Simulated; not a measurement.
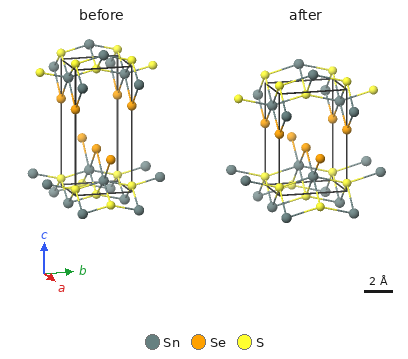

The structure of a crystal of SnSeS (built on the AlClO-59 type type) before (left) and after (right) a relaxation, at one scale.

Style: ball-and-stick. Shown: the cell of the calculation, slightly off an axis.

Computed with DFT, PBEsol, plane waves, PAW. Set-up: plane-wave cutoff 420 eV; k-point mesh 6 × 6 × 2; occupations fermi dirac; smearing width 0.03 eV; no spin polarisation; cell and atoms relaxed; force threshold 0.01 eV/Å; at most 120 steps.

### Summarise the run.

After 15 accepted moves (18 points after the start) the energy has fallen by 902 meV per atom. The largest force component goes from 7.2 to 0.0016 eV/Å. The pressure goes from 21.58 to 0.00 GPa. The line search rejected the trial step at point 16 of the run, counted from 0. The SCF was repeated twice at an unchanged geometry on a basis and grid sized afresh for the cell, which shifted the energy by 2.2 meV per atom at most. The largest moves relative to the cell, 0.62 Å, are those of Se atoms. By element the largest moves are Se 0.62 Å, Sn 0.49 Å, S 0.24 Å. The drawn cell changes as follows: a 3.771 → 3.758 Å (−0.3 %), b 4.344 → 5.199 Å (+19.7 %), c 9.514 → 7.696 Å (−19.1 %); the volume changes by −3.5 %. Near-neighbour distances that change, for instance: S–Sn 2.234 → 2.686 Å, S–Sn 2.378 → 2.671 Å, Se–Sn 2.753 → 2.572 Å. Among the angles between lasting bonds that change: S–Sn–S 104.9° → 89.4°, Sn–S–Sn 104.9° → 89.4°, Se–Sn–Se 86.5° → 93.8°. The space group stays Pmmn (No. 59). The run took 4.8 min on 2 threads of Intel(R) Xeon(R) Processor @ 2.50GHz (Skylake/Cascade Lake), with other jobs on the host, peak memory 0.58 GiB.
